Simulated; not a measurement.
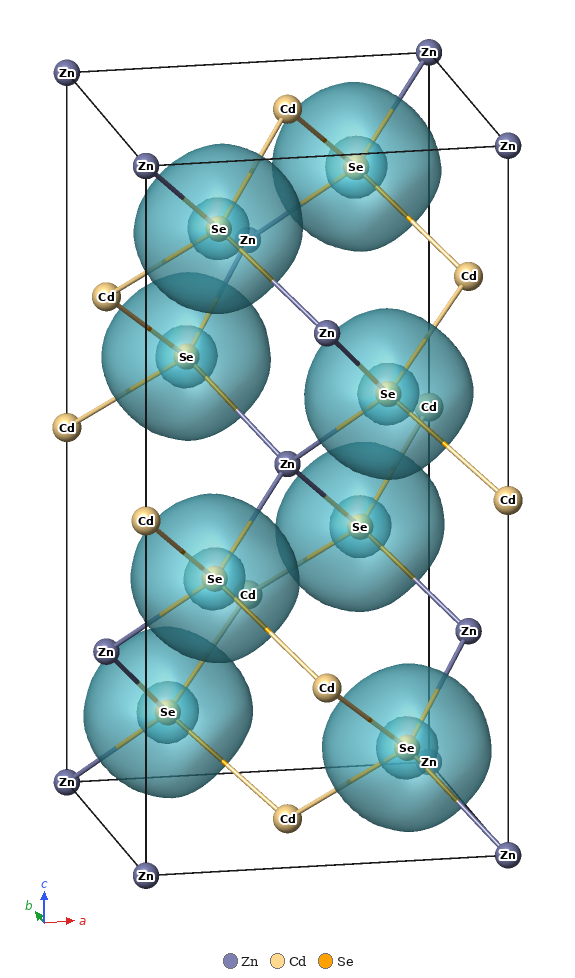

Figure 1: ZnCdSe2. Isosurface of the ELF at 0.6 (cyan), seen slightly off an axis. Core shells and regions of very low density are left out. Sticks mark near contacts.

Space group I-42d; a generated structure, not necessarily the stable one; changed on purpose from its base cell (volume × 1.10, shape and atoms relaxed); computed pressure about −4 GPa in this cell.

Theory: DFT PBE, scalar-relativistic, plane waves, PAW.

Core electrons are frozen (PAW), and the valence fields are smoothed inside the atomic spheres.

### Describe the localisation domains.

At this value the surface marks out eight regions wrapped around Se (the valence shell of each), counted in one cell of 16 atoms. Any copies at cell faces, edges or corners count once.

Values along some short contacts:
Zn–Se (2.57 Å): the ELF is about 0.60 at the midpoint. Cd–Se (2.76 Å): the ELF is about 0.40 at the midpoint and 0.15 at its lowest between the atoms.

### Metal or insulator at this level of theory?

It is gapped, with a Kohn–Sham gap of 0.49 eV at the computed k-points, an upper bound to the gap of this method.

The PBE fixed-volume relaxation behind this (8 atoms in its input) took 2.6 min of wall time on one thread of Arm Neoverse V2, with a peak memory of 0.74 GiB. Command: `dft run input.yaml --threads 1 --pin off --max-ram 2560MiB --backend cpu --events-out ev --progress --plain --runs-dir out`. The host was shared, and the program was a development build.
